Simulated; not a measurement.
**A series of single points on BAs**

System: BAs (2 atoms in the cell).
Method: Kohn-Sham DFT of a periodic cell, PBE, built-in PAW, no spin polarisation.

The 5 runs differ only in the geometry, by an even scaling of the cell at fixed fractional positions. The structure was built on a prototype by a generator; it need not be a known phase.

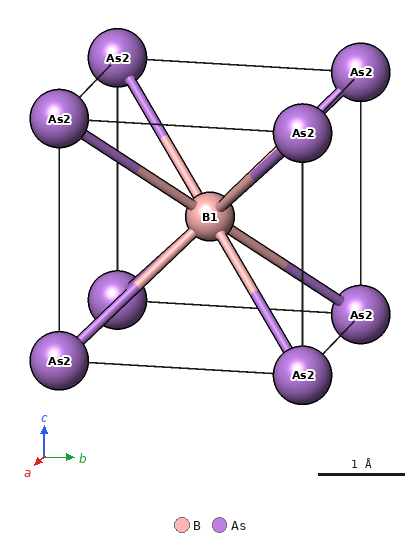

Figure 1. The structure of run 3 (ball-and-stick view of the cell of the calculation, seen slightly off an axis; atoms are numbered from 1 in the order of the input).

## Input of run 3
```yaml
crystal:
  lattice:
    - [2.93437, 0.0, 0.0]
    - [0.0, 2.93437, 0.0]
    - [0.0, 0.0, 2.93437]
  atoms:
    - { symbol: B, position: [0.5, 0.5, 0.5] }
    - { symbol: As, position: [0.0, 0.0, 0.0] }
hamiltonian:
  xc: pbe
  pseudopotentials: { kind: paw }
kpoints:
  mp_grid: { grid: [9, 9, 9] }
scf:
  occupations: { method: fermi_dirac, width: 0.05 }
output:
  forces: true
  stress: true
  eigenvalues: true
```

Command:
```bash
dft run input.yaml --threads 2 --pin off --max-ram 5632MiB --backend cpu --events-out ev --progress --plain --runs-dir out
```

Run 2 differs from it as follows:
```diff
-    - [2.93437, 0.0, 0.0]
-    - [0.0, 2.93437, 0.0]
-    - [0.0, 0.0, 2.93437]
+    - [2.9146756482, 0.0, 0.0]
+    - [0.0, 2.9146756482, 0.0]
+    - [0.0, 0.0, 2.9146756482]
```

## Results, with one run withheld

```csv
run,volume per atom (Å³),"free energy per atom, from the lowest run given (meV)",pressure (GPa)
1,12.128,7.88,4.86
2,12.381,?,?
3,12.633,0.00,0.35
4,12.886,1.00,−1.59
5,13.391,11.46,−4.93
```

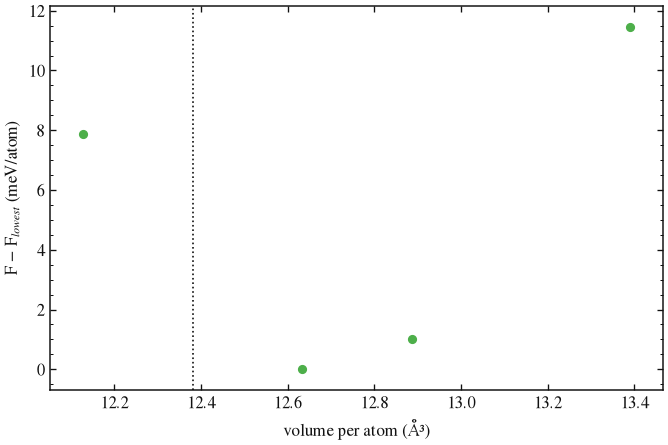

Figure 2. Free energy per atom of the runs given; the dotted line marks run 2.

Fit the runs given and predict run 2.

A quadratic polynomial in V^(−2/3) (the Birch–Murnaghan form), fitted to the 4 runs given, misses them by at most 0.01 meV per atom. With x = V^(−2/3) − 0.18327 Å⁻², it reads F = 0.067008 − 357.09 x + 2.6309e+05 x² (meV per atom). At run 2 it gives 2.16 meV per atom, and the run itself gives 2.18. The slope of the fit gives a pressure −dF/dV of 2.46 GPa there, and the run prints 2.44 GPa. The fit has its minimum at 12.675 Å³ per atom, where V d²F/dV² gives 100 GPa: the bulk modulus at this level, since symmetry fixes the shape and the positions.

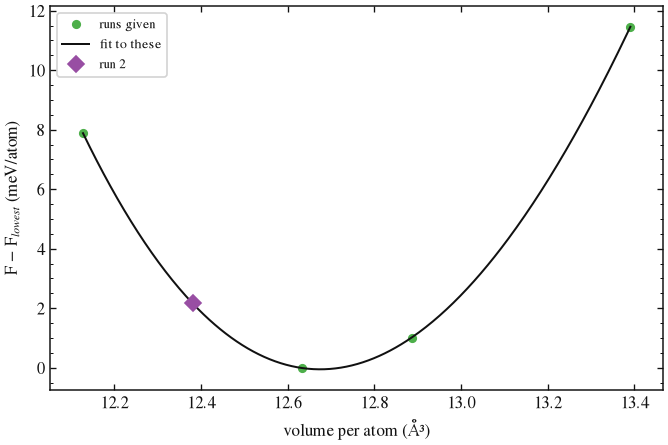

Figure 3. The fit and the withheld run.

## Output, shortened to warnings, some set-up lines, iterations and results (run 2)
```
Basis set: ecut = 420 eV, 461 PW (Γ), exchange–correlation on 40×40×40 points (8 copies of the dense FFT grid, shifted against one another)
Symmetry: 48 space group operations
k-points: 35 of 729
Initial density: superposition of atomic densities (neutral atoms: chi_scale 0, normalization atom), corrected by the library's trained network
[...]
SCF iter   1: F=—  HF=-5009.015373 eV  |F-HF|=—  |Δ(HF+E_count)|=         —  Δρ=1.77e-3  dr2=7.20e-4  ethr=1.77e-3  ⟨swp⟩=5.0  Hψ=5201  notcnv=0  defer=13
SCF iter   2: F=—  HF=-5009.015224 eV  |F-HF|=—  |Δ(HF+E_count)|=   1.49e-4  Δρ=1.13e-3  dr2=3.07e-4  ethr=4.00e-6  ⟨swp⟩=1.6  Hψ=924  notcnv=0  defer=20
SCF iter   3: F=—  HF=-5009.015249 eV  |F-HF|=—  |Δ(HF+E_count)|=   2.51e-5  Δρ=2.52e-4  dr2=2.59e-5  ethr=1.71e-6  ⟨swp⟩=2.0  Hψ=796  notcnv=0  defer=20
SCF iter   4: F=—  HF=-5009.015233 eV  |F-HF|=—  |Δ(HF+E_count)|=   1.56e-5  Δρ=1.15e-4  dr2=4.07e-6  ethr=1.44e-7  ⟨swp⟩=2.2  Hψ=787  notcnv=0  defer=20
SCF iter   5: F=—  HF=-5009.015233 eV  |F-HF|=—  |Δ(HF+E_count)|=   8.55e-8  Δρ=5.18e-5  dr2=1.10e-6  ethr=2.26e-8  ⟨swp⟩=2.0  Hψ=821  notcnv=0  defer=20
SCF iter   6: F=—  HF=-5009.015233 eV  |F-HF|=—  |Δ(HF+E_count)|=   6.72e-7  Δρ=1.98e-5  dr2=1.61e-7  ethr=6.14e-9  ⟨swp⟩=2.4  Hψ=774  notcnv=0  defer=20
SCF iter   7: F=-5009.015233 eV  HF=-5009.015233 eV  |F-HF|=7.95e-9  |Δ(HF+E_count)|=   1.13e-7  Δρ=3.25e-6  dr2=4.46e-9  ethr=5.56e-10  ⟨swp⟩=6.7  Hψ=2401  notcnv=0
SCF 1 converged in 7 iterations: F = -5009.015233 eV  dr2 = 4.46e-9
SCF converged after 7 iterations
Free energy (F): -5009.015233 eV
Harris-Foulkes:  -5009.015233 eV  (|F-HF|=7.95e-9)
Internal energy: -5009.005571 eV  (E = F + TS)
E sigma→0 (E₀):  -5009.010402 eV
Entropy (-TS):   -0.009662 eV (-4.831 meV/atom)
Fermi energy:    12.813369 eV
--- Per-component energies (eV) ---
  E_band       = -179.111676
  E_kinetic    = 143.667149
  E_local      = -1529.008035  (includes V_loc(G=0)·N_el)
  E_nonlocal   = -656.048363
  E_hartree    = 874.094880
  E_xc         = -110.103030
  E_vxc        = -115.838550  (∫ρ·V_xc dr)
  E_paw        = -1913.291680  (= ΣΔE_a)
  E_vpaw       = 229.923252  (= ΣTr[D̂ρ^β])
  E_aug_tail   = 0.000008  (compensation charges beyond the density's cutoff)
  E_ewald      = -1818.316499
  E_smearing   = -0.009662  (= −TS)
  E_closure    = -0.000000  (closes the sum)
  Σ components = -5009.015233   (vs F -5009.015233, Δ=0.00e0)
--- Forces (eV/Å), atoms counted from 1 ---
  atom   1  B      0.00000000     0.00000000     0.00000000
  atom   2  As    -0.00000000     0.00000000     0.00000000
  max |Σ_I F_I| component: 3.78e-31 eV/Å
--- Stress (GPa, compression-positive) ---
        2.442667       0.000000       0.000000
        0.000000       2.442667       0.000000
        0.000000       0.000000       2.442667
  P = ⅓ Tr σ = 2.4427 GPa (24.427 kbar)
```
